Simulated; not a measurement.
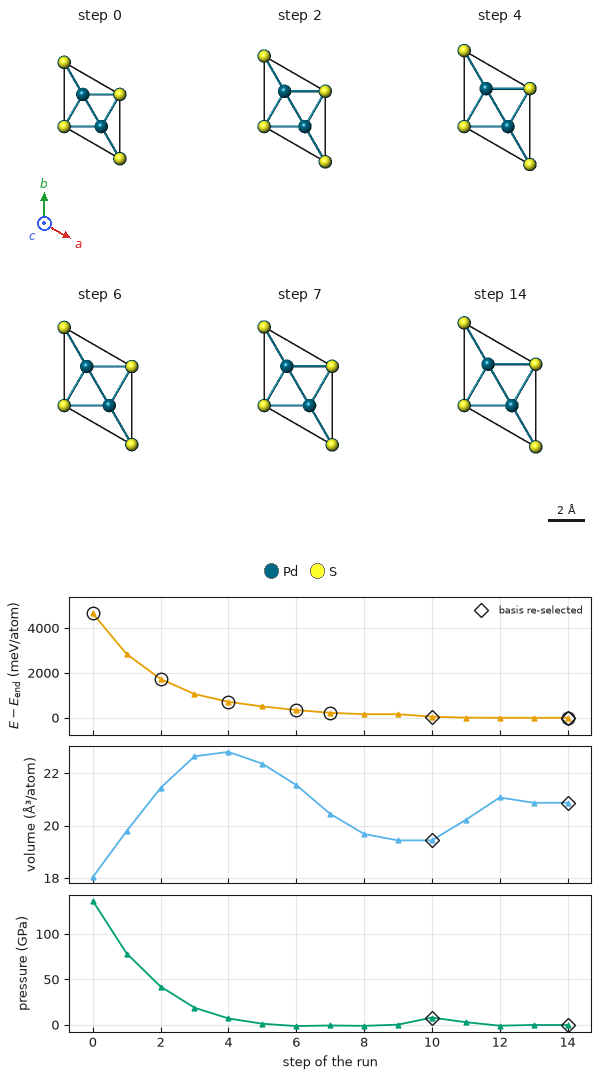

Frames of a relaxation of a crystal of Pd3S (a generated structure, set up in P6/mmm) (coarse preliminary run), marked on the history of the run. A ball-and-stick model of the cell of the calculation, seen along the c axis.

Theory: DFT PBE, scalar-relativistic, plane waves, PAW.

The input:
```yaml
crystal:
  lattice:
    - [3.64069165, 0.0, 0.0]
    - [-1.82034583, 3.15293146, 0.0]
    - [0.0, 0.0, 6.28462838]
  atoms:
    - { symbol: Pd, position: [0.33333333, 0.66666667, 0.5], spin: 1.0 }
    - { symbol: Pd, position: [0.66666667, 0.33333333, 0.5], spin: 1.0 }
    - { symbol: Pd, position: [0.0, 0.0, 0.5], spin: 1.0 }
    - { symbol: S, position: [0.0, 0.0, 0.0] }
basis:
  ecutwfc: 420
kpoints:
  mp_grid: { grid: [6, 6, 4] }
hamiltonian:
  xc: pbe
scf:
  occupations: { method: gaussian, width: 0.1 }
  lower_state_search: "off"
output:
  forces: true
  stress: true
  eigenvalues: true
  populations: true
magnetization:
  spin_polarized: true
relax:
  adjacent_minimum: "off"
  f_tol: 0.04
  max_steps: 70
  cell: { stress_tol: 0.4 }
```

Command:
```bash
dft run input.yaml --threads 1 --pin off --max-ram 2560MiB --backend cpu --events-out ev --progress --plain --runs-dir out
```

What happens along the run?

Answer. After 12 accepted moves (14 points after the start) the energy has fallen by 4654 meV per atom. All forces vanish by symmetry, so only the cell relaxes. The pressure goes from 136.53 to −0.19 GPa. At 2 points the geometry stayed and the basis and grid were re-selected for the new cell (energy shift of 111 meV per atom at most each time). The atoms keep their places relative to the cell (all moves are under 0.005 Å). The volume changes by +15.7 %, with a = b 3.641 → 4.683 Å (+28.6 %), c 6.285 → 4.395 Å (−30.1 %). Near-neighbour distances that change, for instance: Pd3–S4 3.142 → 2.198 Å, Pd1–Pd2 2.102 → 2.704 Å. The space group stays P6/mmm (No. 191). The program noted that the starting moments weren't kept. The run may lie on a higher electronic state than the lowest, so the end point isn't shown to be the ground-state structure. Cost: 4.4 min on 1 thread of Intel(R) Xeon(R) Platinum 8259CL CPU @ 2.50GHz (Skylake/Cascade Lake) (shared host), peak memory 0.61 GiB. Energy changes below include the shifts from bases selected anew. From step 0 to 2: volume +18.9 %, energy −2922 meV per atom. From step 2 to 4: volume +6.4 %, energy −1017 meV per atom. From step 4 to 6: volume −5.5 %, energy −368 meV per atom. From step 6 to 7: volume −5.1 %, energy −125 meV per atom. From step 7 to 14: volume +2.1 %, energy −223 meV per atom.

```
step  E − E(0), meV/atom  pressure, GPa  volume, Å³/atom                      note
   0                0.00         136.53           18.035                          
   1            -1813.83          78.53           19.794                          
   2            -2921.93          42.18           21.439                          
   3            -3593.72          18.87           22.644                          
   4            -3939.35           7.09           22.811                          
   5            -4147.04           1.24           22.362                          
   6            -4307.16          -1.31           21.551                          
   7            -4431.67          -0.65           20.449                          
   8            -4491.08          -1.09           19.682                          
   9            -4492.65           0.23           19.438                          
  10            -4603.18           8.01           19.438  same geometry, new basis
  11            -4645.35           2.96           20.221                          
  12            -4652.67          -0.90           21.074                          
  13            -4653.92          -0.11           20.871                          
  14            -4654.28          -0.19           20.871  same geometry, new basis
```
